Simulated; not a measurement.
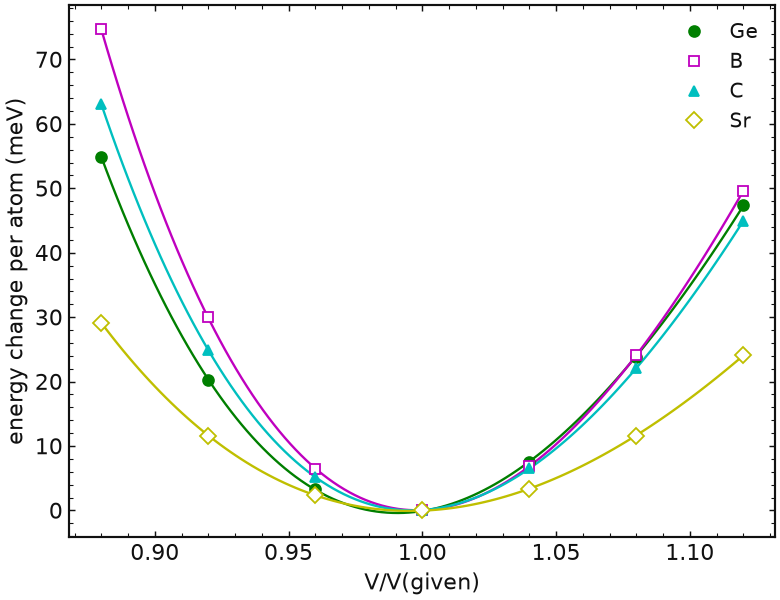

Caption: Energy change per atom against V/V(given), with one curve for each element, for B, C, Ge and Sr (all in space group Im-3m (No. 229)).

Settings that differ: Ge: k mesh 15×15×15; B: k mesh 31×31×31; C: k mesh 21×21×21; Sr: k mesh 10×10×10; V(given) differs: Ge 19.83 Å³/atom, B 6.26 Å³/atom, C 6.83 Å³/atom, Sr 57.92 Å³/atom.

The fitted equilibrium volumes, smallest first, are B 6.24, C 6.80, Ge 19.65, Sr 57.65 Å³/atom. The fitted bulk moduli, smallest first, are Sr 10, Ge 58, C 172, B 214 GPa.

Computed with an electronic-structure code: plane-wave DFT, scalar-relativistic PAW made under PBE with cores redone for the functional, no dispersion; the given relaxed cell is scaled uniformly, energy at zero smearing counts from the unscaled cell, pressure at the given Fermi-Dirac smearing is positive in compression. Level: RPBE, no spin polarisation.

```
       setting   value
   wave cutoff  420 eV
smearing width  0.1 eV
```

One of the inputs:
```
crystal:
  lattice:
    - [-1.1453518396, 1.1453518396, 1.1453518396]
    - [1.1453518396, -1.1453518396, 1.1453518396]
    - [1.1453518396, 1.1453518396, -1.1453518396]
  atoms:
    - { symbol: C, position: [0.0, 0.0, 0.0] }
hamiltonian:
  xc: rpbe
  pseudopotentials:
    kind: paw
    paw:
      C: "pseudopotentials/C.paw"
basis:
  ecutwfc: 420
  fft_grid_basis: typed
kpoints:
  mp_grid: { grid: [21, 21, 21], shift: [0, 0, 0] }
magnetization:
  spin_polarized: false
scf:
  occupations: { method: fermi_dirac, width: 0.1 }
  lower_state_search: "off"
output:
  stress: true
```

Run times: 28 timed runs behind this (RPBE equation of state) took 0.59 to 1.7 s of wall time each (median 1 s), on 2 threads of Arm Neoverse V2 (where recorded). Some hosts were shared with other jobs. The program was a development build.
